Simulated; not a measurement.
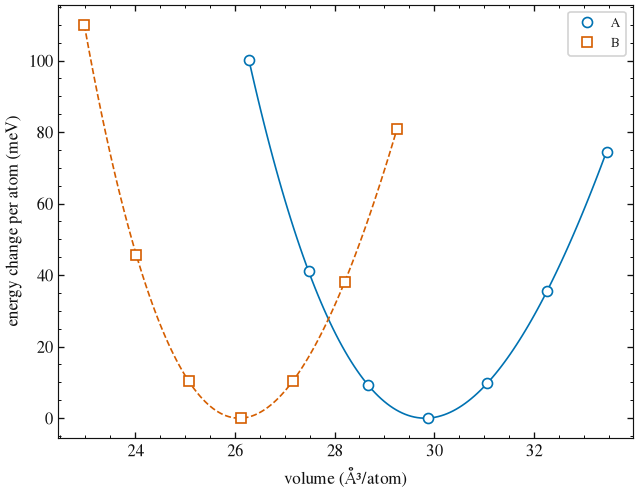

The figure compares two calculations of the energy against volume, each curve from its own zero. The first is for Ta, space group Fd-3m (No. 227).

The cell holds 2 atoms.

Computed with an electronic-structure code: plane-wave DFT, scalar-relativistic PAW made under PBE with cores redone for the functional, no dispersion; the given relaxed cell is scaled uniformly, energy at zero smearing counts from the unscaled cell, pressure at the given Fermi-Dirac smearing is positive in compression. Level: BLYP, no spin polarisation.

wave cutoff 420 eV; smearing width 0.1 eV; k mesh 10×10×10.

In the second, the level changes from BLYP to LDA, each curve being scaled from that level's own relaxed cell.

Which of A and B is the second calculation, and what did the change do?

B. The equilibrium volume falls from 29.82 to 26.09 Å³/atom (−13 %) and the bulk modulus rises from 63.9 to 79.8 GPa (+25 %). As usual, the local density approximation binds more tightly than this gradient-corrected functional.

V0 and the bulk modulus come from third-order Birch–Murnaghan fits.

Timing: 14 timed runs behind this (inputs of 2 atoms) needed 0.85 to 1.6 s of wall time each (median 1.1 s), on 2 threads of Arm Neoverse V2 or Intel Xeon Platinum 8375C (Ice Lake). The hosts were shared with other jobs. The program was a development build.
